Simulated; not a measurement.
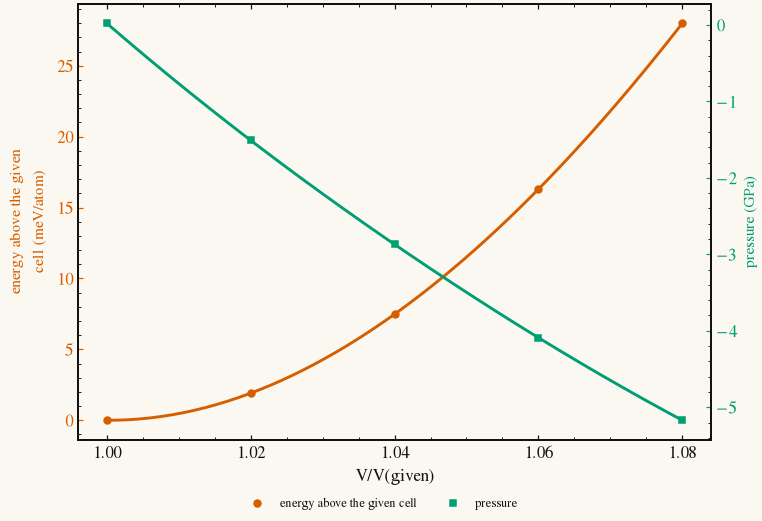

The picture above shows the energy above the given cell and pressure against V/V(given) for AcClO, space group P4/nmm (No. 129) (cell built by us, not taken from a database).

Cell as given: a = 4.184 Å, b = 4.184 Å, c = 6.936 Å, α = 90.00°, β = 90.00°, γ = 90.00°; 6 atoms.

Calculation: plane-wave density functional theory, PAW datasets, Gaussian smearing 0.05 eV: equation of state, the given zero-pressure cell scaled in volume with shape and atoms relaxed. Level: RPBE with D4, no spin polarisation. The state reached is without moments.

exact exchange fraction 0; fraction rule fixed; exchange screening 0 1/Å; wave cutoff 600 eV; k mesh 6×6×4.

V(given) is 20.24 Å³/atom.

Q: What does the energy above the given cell do across the range?

A: It rises from 0.00 meV/atom at V/V(given) 1.00 to 27.98 meV/atom at 1.08.

Q: Read off the course of the pressure.

A: It falls from 0.02 GPa at V/V(given) 1.00 to −5.17 GPa at 1.08.

Q: What does the calculation give for the bulk modulus?

A: 81.2 GPa.

Limits of the calculation: no spin-orbit coupling, which matters for these elements.

Cost: 5 of the runs behind this (inputs of 6 atoms) took 9.8 to 12 s of wall time each (median 10 s), on 8 threads of Arm Neoverse V2. Launch command: `dft run input.yaml --threads 8 --pin off --max-ram 12288MiB --backend cpu --events-out ev --progress --plain --runs-dir out`. The hosts were shared with other jobs. The program was a development build.
